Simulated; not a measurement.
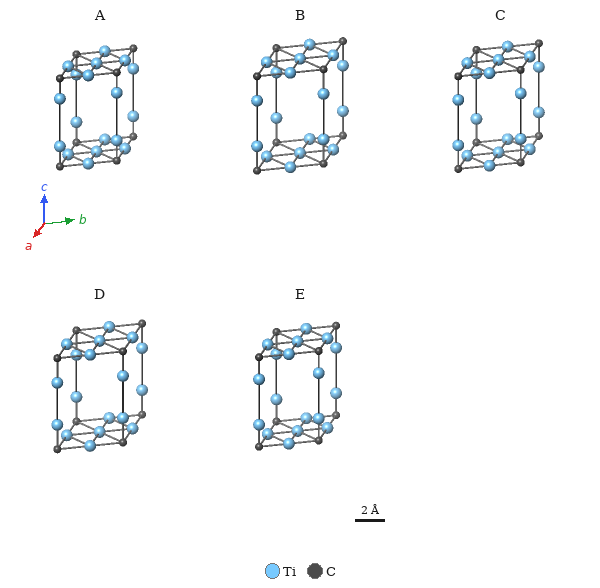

5 geometries from one relaxation of a crystal of Ti$_{5}$C (a generated structure, set up in P6/mmm) (coarse preliminary run), in shuffled order. Style: ball-and-stick. Shown: the cell of the calculation, from a free direction.

Computed with an electronic-structure code, DFT PBE, scalar-relativistic, plane waves, PAW. (plane-wave cutoff 420 eV; k-point mesh 6 × 6 × 4; occupations gaussian; smearing width 0.1 eV; no spin polarisation; cell and atoms relaxed; force threshold 0.04 eV/Å; at most 70 steps)

**Order the frames from highest to lowest energy.**

A, E, C, D, B. They are steps 0, 1, 2, 4, 8, at +10.334 eV per cell of the calculation, +3.765 eV per cell of the calculation, +0.940 eV per cell of the calculation, +0.190 eV per cell of the calculation relative to the last. The largest moves relative to the cell, 0.21 Å, are those of Ti atoms. C stays in place. The volume changes by +46.3 %, with a = b 4.113 → 4.807 Å (+16.9 %), c 6.862 → 7.347 Å (+7.1 %). Among the contacts that change: Ti–Ti 3.159 → 3.805 Å, Ti–Ti 2.593 → 3.065 Å, Ti–Ti 2.056 → 2.404 Å, C–Ti 2.056 → 2.404 Å. The space group stays P6/mmm (No. 191). The energy falls by 10.334 eV per cell of the calculation in 6 accepted moves (8 points after the start). The largest force component goes from 17 to 0.015 eV/Å. Pressure: 75.61 GPa at the start and −0.03 GPa at the end. The SCF was repeated twice at an unchanged geometry on a basis and grid sized afresh for the cell, which shifted the energy by 0.153 eV per cell of the calculation at most.

Limits of the set-up: without a dispersion correction the spacing of layers or molecules that only dispersion holds together is unreliable.

Cost: the PBE cell relaxation behind this (6 atoms in its input) took 2.6 min of wall time on one thread of Intel Xeon at 2.5 GHz (Skylake/Cascade Lake), with a peak memory of 0.47 GiB. Launch command: `dft run input.yaml --threads 1 --pin off --max-ram 2560MiB --backend cpu --events-out ev --progress --plain --runs-dir out`. The host was shared, so the time is rough. The program was a development build.
